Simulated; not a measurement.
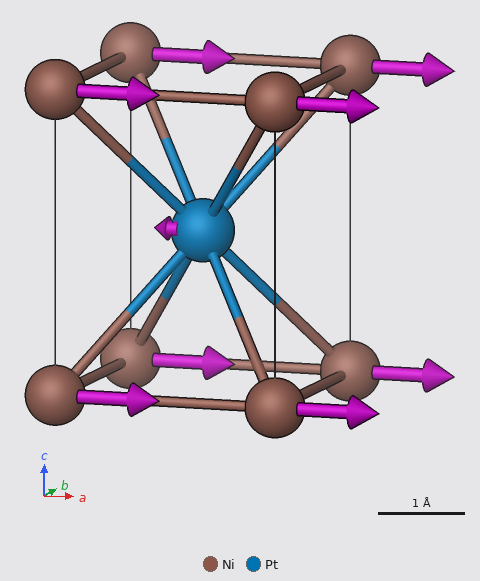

Phonons of solid NiPt (a generated structure), at the zone centre. The optical levels lie at 172 (×2), 231 cm⁻¹. One mode is drawn. Displacements are drawn as purple arrows; their common scale and sign are arbitrary. The picture is a ball-and-stick view of the cell of the calculation, seen slightly off an axis.

Theory: DFT PBE, scalar-relativistic, plane waves, PAW. Set-up: plane-wave cutoff 420 eV; k-point mesh 20 × 20 × 16; occupations gaussian; smearing width 0.2 eV; collinear spin.

The frequencies depend somewhat on the k-mesh and the smearing.

**To which level does it belong?**

The level at 172 cm⁻¹. This is the E_u mode (doubly degenerate; one member of the set is drawn), the lowest optical level, infrared-active by symmetry. The Ni sublattice moves against the Pt sublattice, along a; the kinetic energy is shared as Ni 77 %, Pt 23 %. In this calculation the crystal has no gap, so free carriers would screen its infrared response.

The PBE phonon run behind this took 9.9 min of wall time on one thread of Intel Xeon Gold 6455B (Sapphire Rapids), with a peak memory of 2.2 GiB. Command: `dft run input.yaml --threads 1 --pin off --max-ram 2560MiB --backend cpu --events-out ev --progress --plain --runs-dir out`. The host was shared, and the program was a development build.
